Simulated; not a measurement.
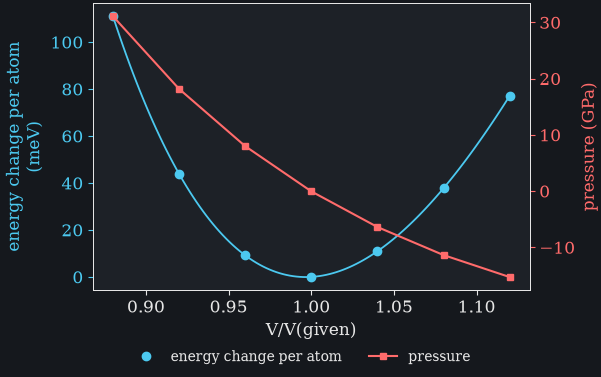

The figure shows the energy change per atom and pressure against V/V(given) for Ni, space group P6/mmm (No. 191).

Cell as given: a = 4.021 Å, b = 4.021 Å, c = 2.420 Å, α = 90.00°, β = 90.00°, γ = 120.00°; 3 atoms.

Calculation: plane-wave DFT, scalar-relativistic PAW made under PBE with cores redone for the functional, no dispersion; the given relaxed cell is scaled uniformly, energy at zero smearing counts from the unscaled cell, pressure at the given Fermi-Dirac smearing is positive in compression. Level: revPBE, no spin polarisation.

wave cutoff 420 eV; smearing width 0.1 eV; k mesh 12×12×17.

V(given) is 11.30 Å³/atom.

### How stiff is the solid, and where is its volume at rest?

A third-order Birch–Murnaghan fit gives V0 = 11.26 Å³/atom, B0 = 180 GPa and B′ = 4.9.

### How does the pressure vary with V/V(given)?

It falls from 31.10 GPa at V/V(given) 0.88 to −15.28 GPa at 1.12, and changes sign near 1.00.

Limits of the calculation: held non-magnetic: a magnetic state may lie lower.

The computed values:

```tsv
V/V(given)	energy change per atom (meV)	pressure (GPa)
0.88	111	31.10
0.92	44	18.18
0.96	9	8.00
1.00	0	-0.04
1.04	11	-6.38
1.08	38	-11.37
1.12	77	-15.28
```

Timing: 7 timed runs behind this (revPBE equation of state; inputs of 3 atoms) took 4.1 to 8.5 s of wall time each (median 6 s), on 2 threads (processor not recorded). The program was a development build.
